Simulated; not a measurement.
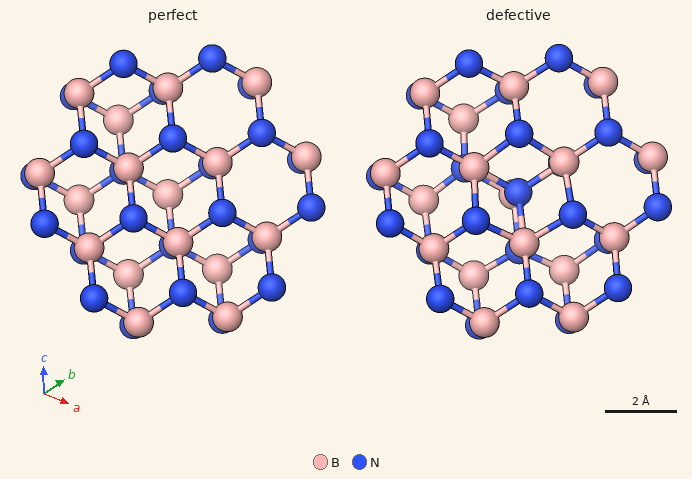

Left: perfect BN. Right: the same region with one point defect, after relaxing the atoms in a supercell of 64 sites. Style: ball-and-stick. Shown: the atoms within 4.6 Å of one point, in a slice 3.4 Å thick across the line of sight, from a free direction.

Level of theory: DFT, PBEsol, PAW, plane waves. Settings: plane-wave cutoff 420 eV; k-point mesh 1 × 1 × 1; mesh shifted by (0.25, 0.25, 0.25); collinear spin. Fermi-Dirac smearing of 0.01 eV. The axes drawn are those of the host's conventional cell.

Question: What kind of defect was made?

Answer: An extra nitrogen atom is put between the host's atoms (an interstitial).

The charge state of the cell is 0.

Question: How does the lattice respond?

Answer: The N atom starts at a place that has, in the undisturbed host, about 4 B at 1.56 Å, 6 N at 1.80 to 1.81 Å around it and ends with 4 B at 1.57 to 1.61 Å. Of the host's atoms, a nitrogen atom moves furthest from its site, by 0.17 Å. The cell's net moment is 3.00 μB.

Limits of the set-up: the periodic images lie only 7.2 Å apart, so the values are limited by the cell's size.

Timing: a run of the PBEsol relaxation behind this (65 atoms in its input) took 39 s (wall time) on 7 threads of Arm Neoverse V2. Launch command: `dft run in.yaml --threads 7 --pin off --max-ram 13300MiB --runs-dir r --events-out ev --progress --plain`. The machine was shared, so the time is rough. The program was a development build.
